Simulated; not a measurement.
Consider GaN (slab).

```xyz
2
Lattice="3.1825 0.0000 0.0000 -1.5913 2.7562 0.0000 0.0000 0.0000 23.8000" Properties=species:S:1:pos:R:3 pbc="T T T"
Ga    0.0000    1.8375    9.0000
N     1.5913    0.9187    9.0000
```

These are results of an electronic-structure code, DFT PBEsol, scalar-relativistic, plane waves, PAW, not measurements.

> Predict the valence pseudo-density and electron localisation function between the atoms.

Ga–N (1.84 Å): ρ at the midpoint is about 0.92 e/Å³; the ELF peaks at about 0.85 in the valence shell of N, 0.6 Å from its nucleus, and is about 0.50 at the midpoint.

> Metal or insulator at this level of theory?

It is gapped, with a Kohn–Sham gap of 2.3 eV at the computed k-points (the band edges may lie off the mesh, which would make the gap smaller).

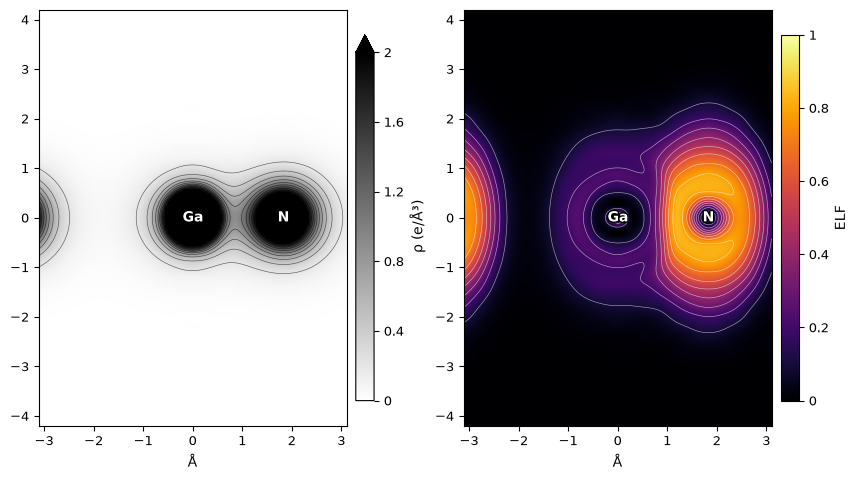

Computed valence pseudo-density and electron localisation function on the (110) plane of the calculation cell, a cut from vacuum to vacuum, in this order. 

Core electrons are frozen (PAW), and the valence fields are smoothed inside the atomic spheres.

Time and hardware: a run of the PBEsol cell relaxation behind this (2 atoms in its input) took 12 s (wall time) on 4 threads of Arm Neoverse V1, with a peak memory of 0.48 GiB. The host was shared, and the program was a development build.
